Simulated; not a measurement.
System: Ni, space group P6_3/mmc (No. 194).

The given structure:
```
Ni
1.0
     2.48524    0.00000    0.00000
    -1.24262    2.15228    0.00000
     0.00000    0.00000    4.08516
Ni
2
Cartesian
  0.0000 1.4349 1.0213
  1.2426 0.7174 3.0639
```

One of the inputs:
```
crystal:
  lattice:
    - [2.4852366228, 0.0, 0.0]
    - [-1.2426183114, 2.1522780497, 0.0]
    - [0.0, 0.0, 4.0851592179]
  atoms:
    - { symbol: Ni, position: [0.3333333333, 0.6666666667, 0.25], spin: 1.5 }
    - { symbol: Ni, position: [0.6666666667, 0.3333333333, 0.75], spin: 1.5 }
magnetization:
  spin_polarized: true
kpoints:
  mp_grid: { grid: [15, 15, 8] }
  band_path:
    path:
      - [0.0, 0.0, 0.0]
      - [0.5, 0.0, 0.0]
      - [0.3333333333, 0.3333333333, 0.0]
      - [0.0, 0.0, 0.0]
      - [0.0, 0.0, 0.5]
      - [0.5, 0.0, 0.5]
      - [0.3333333333, 0.3333333333, 0.5]
      - [0.0, 0.0, 0.5]
      - [0.5, 0.0, 0.5]
    npoints: 8
scf:
  occupations: { method: fermi_dirac, width: 0.05 }
hamiltonian:
  xc: pbe
  pseudopotentials: { kind: all_electron, lapw: { basis_error: 0.001 } }
output:
  forces: true
  stress: true
  eigenvalues: true
  populations: true
  dos: { projected: true, de: 0.2, e_range: [-14, 8] }
```

How it was computed, with an electronic-structure code: periodic Kohn-Sham DFT of a crystal at fixed atoms, scaled to the stated factor times the given cell; pressure positive in compression, energy less spherical unpolarised free atoms. Level: PBE, collinear spin. The state reached is ferromagnetic.

method all-electron LAPW; relativity scalar; k mesh 15×15×8; occupations Fermi–Dirac; smearing width 0.05 eV; basis error target 1 (meV/atom); nucleus Gaussian.

V(given) is 10.93 Å³/atom.

Predict the energy less free atoms and pressure against V/V(given). The V/V(given) takes the values 0.950, 0.975, 1.000, 1.025, 1.050.

A third-order Birch–Murnaghan fit gives V0 = 10.93 Å³/atom, B0 = 198 GPa and B′ = 4.9. The energy less free atoms is −7.0681 eV/atom at V/V(given) 0.950 and −7.0714 eV/atom at 1.050; the lowest computed point is at V/V(given) 1.000 (−7.0868 eV/atom). The pressure falls from 11.5 GPa at V/V(given) 0.950 to −8.6 GPa at 1.050, and changes sign near 1.000.

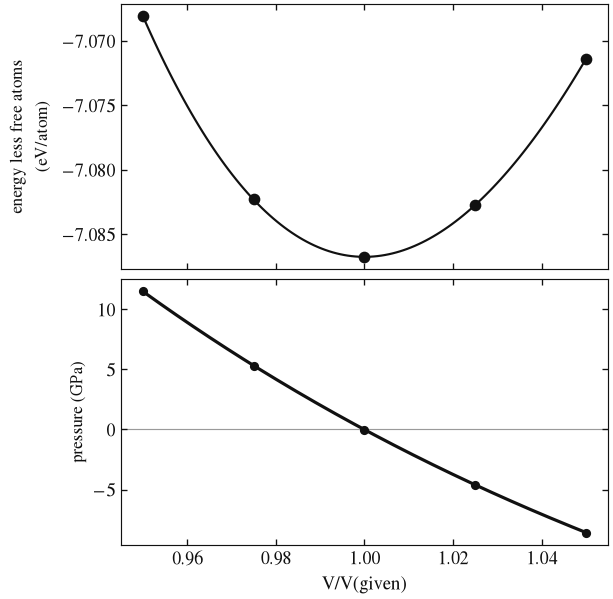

Keep in mind: the moment on Ni can depend on the start; the atomic fractions, and in a volume scan the shape, are frozen while scaling, which makes layered, chain and framework solids too stiff.

Run times: 5 timed runs behind this (inputs of 2 atoms) needed 55 to 60 s of wall time each (median 56 s), on one thread (processor not recorded). The program was a development build.
